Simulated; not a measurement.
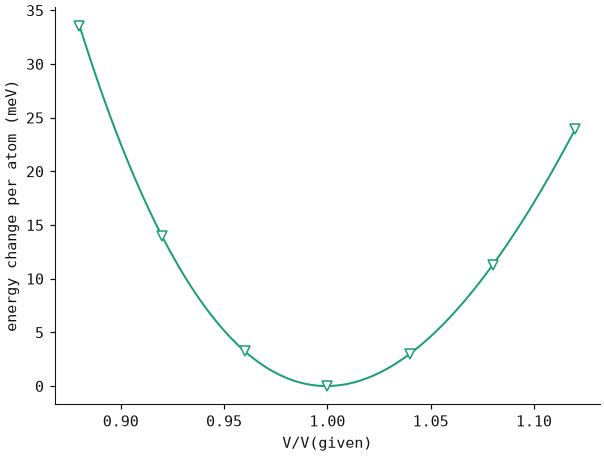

The figure shows the energy change per atom against V/V(given).

How it was computed, with an electronic-structure code: plane-wave DFT, scalar-relativistic PAW made under PBE with cores redone for the functional, no dispersion; the given relaxed cell is scaled uniformly, energy at zero smearing counts from the unscaled cell, pressure at the given Fermi-Dirac smearing is positive in compression. Level: RPBE, no spin polarisation.

For which of these solids was it computed?
A. Mg, P6_3/mmc (No. 194), 23.8 Å³/atom
B. Be, Fd-3m (No. 227), 15.1 Å³/atom
C. Ge, P6/mmm (No. 191), 19.9 Å³/atom

Answer. B, Be: energy change per atom from 0.00 meV to 33.58 meV, V0 15.09 Å³/atom, B0 41.4 GPa. The others give: Ge, energy change per atom from 0.00 meV to 67.54 meV, V0 19.87 Å³/atom, B0 59.6 GPa; Mg, energy change per atom from 0.00 meV to 45.78 meV, V0 23.82 Å³/atom, B0 33.5 GPa.

Time and hardware: 21 timed runs behind this (RPBE equation of state; inputs of 2 to 4 atoms) took 0.53 to 4.9 s of wall time each (median 2.3 s), on 2 threads of Arm Neoverse V1 (where recorded). Some hosts were shared, and the program was a development build.
